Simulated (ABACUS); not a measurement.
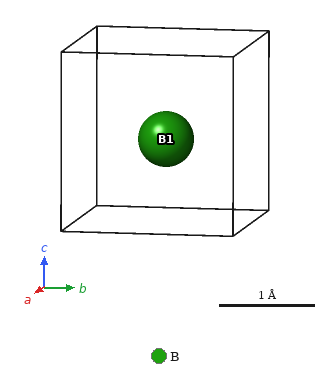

**Figure 1.** The structure (ball-and-stick view of the cell of the calculation, seen slightly off an axis; atoms are numbered from 1 in the order of the input). An atom can appear more than once, as a periodic image.

## Run report: B, tune calculation (part 1 of 2)

System: B (P-1, 1 atom in the cell).
Method: Kohn-Sham DFT of a periodic cell, RPBE, PseudoDojo NC SR 0.5 PBE standard, no spin polarisation (ABACUS 3.10.1).

The structure was built on a prototype by a generator; it need not be a known phase. It belongs to a series of runs on one base structure; here: mixing_gg0: 0.

### The program's output
```
ABACUS v3.10.1

               Atomic-orbital Based Ab-initio Computation at UStc

 ------------------------------------------------------------------------------------

 READING GENERAL INFORMATION
                           global_out_dir = OUT.B/
                           global_in_card = INPUT
                               pseudo_dir = ./
                              orbital_dir = ./
                                    DSIZE = 4
                                    GSIZE = 1

 READING UNITCELL INFORMATION
                                    ntype = 1
                  lattice constant (Bohr) = 1.88973
              lattice constant (Angstrom) = 1

 READING ATOM TYPE 1
                               atom label = B
                      L=0, number of zeta = 2
                      L=1, number of zeta = 2
                      L=2, number of zeta = 1
             number of atom for this type = 1

                        TOTAL ATOM NUMBER = 1
DIRECT COORDINATES
    atom                   x                   y                   z     mag                  vx                  vy                  vz
taud_B1            0.4503260000        0.4959550000        0.4491870000  0.0000        0.0000000000        0.0000000000        0.0000000000

                          Volume (Bohr^3) = 45.2164
                             Volume (A^3) = 6.70038

 Lattice vectors: (Cartesian coordinate: in unit of a_0)
             +1.89368           +0.023325            -0.01261
            +0.023325            +1.85658           +0.004184
             -0.01261           +0.004184             +1.9062
 Reciprocal vectors: (Cartesian coordinate: in unit of 2 pi/a_0)
            +0.528178         -0.00664364         +0.00350861
          -0.00664364           +0.538712         -0.00122639
          +0.00350861         -0.00122639           +0.524629
 The esolver type has been set to : ksdft_lcao

                PAO radial cut off (Bohr) = 7

 Read in pseudopotential file is B.upf
                     pseudopotential type = NC
          exchange-correlation functional = PBE
                 nonlocal core correction = 1
                        valence electrons = 3
                                     lmax = 1
                           number of zeta = 2
                     number of projectors = 4
                           L of projector = 0
                           L of projector = 0
                           L of projector = 1
                           L of projector = 1
 XC functional updated to : GGA_X_RPBE+GGA_C_PBE
          exchange-correlation functional = GGA_X_RPBE+GGA_C_PBE
     initial pseudo atomic orbital number = 4

 SETUP THE ELECTRONS NUMBER
             electron number of element B = 3
       total electron number of element B = 3
            AUTOSET number of electrons:  = 3
                           occupied bands = 2
                                   NLOCAL = 13
                                   NBANDS = 6
                                   NBANDS = 6
                                   NLOCAL = 13

 SETUP THE PLANE WAVE BASIS
 energy cutoff for charge/potential (unit:Ry) = 400
            fft grid for charge/potential = [ 24, 24, 24 ]
                        fft grid division = [ 3, 3, 3 ]
        big fft grid for charge/potential = [ 8, 8, 8 ]
                                     nbxx = 128
                                     nrxx = 3456

 SETUP PLANE WAVES FOR CHARGE/POTENTIAL
                    number of plane waves = 6113
                         number of sticks = 403

 PARALLEL PW FOR CHARGE/POTENTIAL
     PROC   COLUMNS(POT)             PW
        1            100           1528
        2            101           1529
        3            101           1528
        4            101           1528
 --------------- sum -------------------
        4            403           6113
                            number of |g| = 1370
                                  max |g| = 36.1635
                                  min |g| = 0.290256

----------- Double Check Mixing Parameters Begin ------------
mixing_type: broyden
mixing_beta: 0.7
mixing_gg0: 0
mixing_gg0_min: 0.1
mixing_ndim: 8
----------- Double Check Mixing Parameters End ------------

 LATTICE VECTORS: (CARTESIAN COORDINATE: IN UNIT OF A0)
             +1.89368           +0.023325            -0.01261
            +0.023325            +1.85658           +0.004184
             -0.01261           +0.004184             +1.9062
                       right hand lattice = 1
                                   NORM_A = 1.89386
                                   NORM_B = 1.85673
                                   NORM_C = 1.90625
                           ALPHA (DEGREE) = 89.7499
                           BETA  (DEGREE) = 90.7589
                           GAMMA (DEGREE) = 88.5754

 The lattice vectors have been changed (STRU_SIMPLE.cif)

(for optimal symmetric configuration:)
                             BRAVAIS TYPE = 14
                     BRAVAIS LATTICE NAME = 14. Triclinic cell
                                    ibrav = 14
                                    IBRAV = 14
                                  BRAVAIS = TRICLINIC CELL
                       LATTICE CONSTANT A = 3.25878
                                B/A RATIO = 1.30352
                                C/A RATIO = 0.581157
                               COS(ALPHA) = 0.00102125
                                COS(BETA) = 0.57474
                               COS(GAMMA) = 0.777988
Original cell was already a primitive cell.
                        ROTATION MATRICES = 2
              PURE POINT GROUP OPERATIONS = 1
                   SPACE GROUP OPERATIONS = 2
                              POINT GROUP = C_1
                                       C2 = 0
                                       C3 = 0
                                       C4 = 0
                                       C6 = 0
                                       S1 = 0
                                       S3 = 0
                                       S4 = 0
                                       S6 = 0
               POINT GROUP IN SPACE GROUP = S_2

 SETUP K-POINTS
                                    nspin = 1
                   Input type of k points = Monkhorst-Pack(Gamma)
                                   nkstot = 1000
                       right hand lattice = 1
(for reciprocal lattice: )
                             BRAVAIS TYPE = 14
                     BRAVAIS LATTICE NAME = 14. Triclinic cell
                                    ibrav = 14
                       right hand lattice = 1
(for k-lattice: )
                             BRAVAIS TYPE = 14
                     BRAVAIS LATTICE NAME = 14. Triclinic cell
                                    ibrav = 14
                       right hand lattice = 1
                        ROTATION MATRICES = 2
                               nkstot_ibz = 504
K-POINTS REDUCTION ACCORDING TO SYMMETRY
     IBZ    DIRECT_X    DIRECT_Y    DIRECT_Z  WEIGHT  ibz2bz
       1  0.00000000  0.00000000  0.00000000  0.0010       0
       2  0.10000000  0.00000000  0.00000000  0.0020       1
       3  0.20000000  0.00000000  0.00000000  0.0020       2
       4  0.30000000  0.00000000  0.00000000  0.0020       3
       5  0.40000000  0.00000000  0.00000000  0.0020       4
       6  0.50000000  0.00000000  0.00000000  0.0010       5
       7  0.00000000  0.10000000  0.00000000  0.0020      10
       8  0.10000000  0.10000000  0.00000000  0.0020      11
       9  0.20000000  0.10000000  0.00000000  0.0020      12
      10  0.30000000  0.10000000  0.00000000  0.0020      13
      11  0.40000000  0.10000000  0.00000000  0.0020      14
      12  0.50000000  0.10000000  0.00000000  0.0020      15
      13  0.40000000 -0.10000000  0.00000000  0.0020      16
      14  0.30000000 -0.10000000  0.00000000  0.0020      17
      15  0.20000000 -0.10000000  0.00000000  0.0020      18
      16 -0.10000000  0.10000000  0.00000000  0.0020      19
      17  0.00000000  0.20000000  0.00000000  0.0020      20
      18  0.10000000  0.20000000  0.00000000  0.0020      21
      19  0.20000000  0.20000000  0.00000000  0.0020      22
      20  0.30000000  0.20000000  0.00000000  0.0020      23
      21  0.40000000  0.20000000  0.00000000  0.0020      24
      22  0.50000000  0.20000000  0.00000000  0.0020      25
      23  0.40000000 -0.20000000  0.00000000  0.0020      26
      24  0.30000000 -0.20000000  0.00000000  0.0020      27
      25 -0.20000000  0.20000000  0.00000000  0.0020      28
      26 -0.10000000  0.20000000  0.00000000  0.0020      29
      27  0.00000000  0.30000000  0.00000000  0.0020      30
      28  0.10000000  0.30000000  0.00000000  0.0020      31
      29  0.20000000  0.30000000  0.00000000  0.0020      32
      30  0.30000000  0.30000000  0.00000000  0.0020      33
[... 474 further k points ...]

                               nkstot now = 504
[... K-POINTS DIRECT COORDINATES: 504 rows ...]

           k-point number in this process = 504
       minimum distributed K point number = 504
[... stars of the k points ...]

[... K-POINTS CARTESIAN COORDINATES: 504 rows ...]

[... K-POINTS DIRECT COORDINATES: 504 rows ...]

 SETUP PLANE WAVES FOR WAVE FUNCTIONS
     energy cutoff for wavefunc (unit:Ry) = 100
              fft grid for wave functions = [ 24, 24, 24 ]
                    number of plane waves = 1185
                         number of sticks = 135

 PARALLEL PW FOR WAVE FUNCTIONS
     PROC   COLUMNS(POT)             PW
        1             33            296
        2             34            296
        3             34            296
        4             34            297
 --------------- sum -------------------
        4            135           1185

 SET NONLOCAL PSEUDOPOTENTIAL PROJECTORS
 max number of nonlocal projetors among all species is 4

 -------------------------------------------
 SELF-CONSISTENT
 -------------------------------------------

 SETUP SEARCHING RADIUS FOR PROGRAM TO SEARCH ADJACENT ATOMS
                  longest orb rcut (Bohr) = 7
   longest nonlocal projector rcut (Bohr) = 1.22
                     search radius (Bohr) = 16.4
              searching radius is (Bohr)) = 16.4
         searching radius unit is (Bohr)) = 1.89
                         PeriodicBoundary = 1
                        Radius(unit:lat0) = 8.7
                                   glayer = [ 6, 6, 6 ]
                             glayer_minus = [ 5, 5, 5 ]

Find the coordinate range of the input atom(unit:lat0).
                                  min_tau = [ -8.79, -8.49, -8.76 ]
                                  max_tau = [ 10.5, 10.4, 10.5 ]
                                BoxNumber = [ 11, 11, 11 ]

 SETUP EXTENDED REAL SPACE GRID FOR GRID INTEGRATION
                          real space grid = [ 24, 24, 24 ]
                 big cell numbers in grid = [ 8, 8, 8 ]
             meshcell numbers in big cell = [ 3, 3, 3 ]
                        extended fft grid = [ 16, 16, 16 ]
                dimension of extened grid = [ 41, 41, 41 ]
                            UnitCellTotal = 216
              Atom number in sub-FFT-grid = 1
    Local orbitals number in sub-FFT-grid = 13
                                ParaV.nnr = 16709
                                 init_chg = atomic

 LCAO ALGORITHM --------------- ION=   1  ELEC=   1--------------------------------

 Density error is 0.0453857416131
----------------------------------------------------------
     Energy           Rydberg                 eV
----------------------------------------------------------
 E_KohnSham     -5.7991448481        -78.9014134616
 E_Harris       -5.7939034158        -78.8301001167
 E_Fermi        0.7592670064         10.3303575909
----------------------------------------------------------
```

Launch command: `OMP_NUM_THREADS=1 mpirun -np 4 abacus > log`.
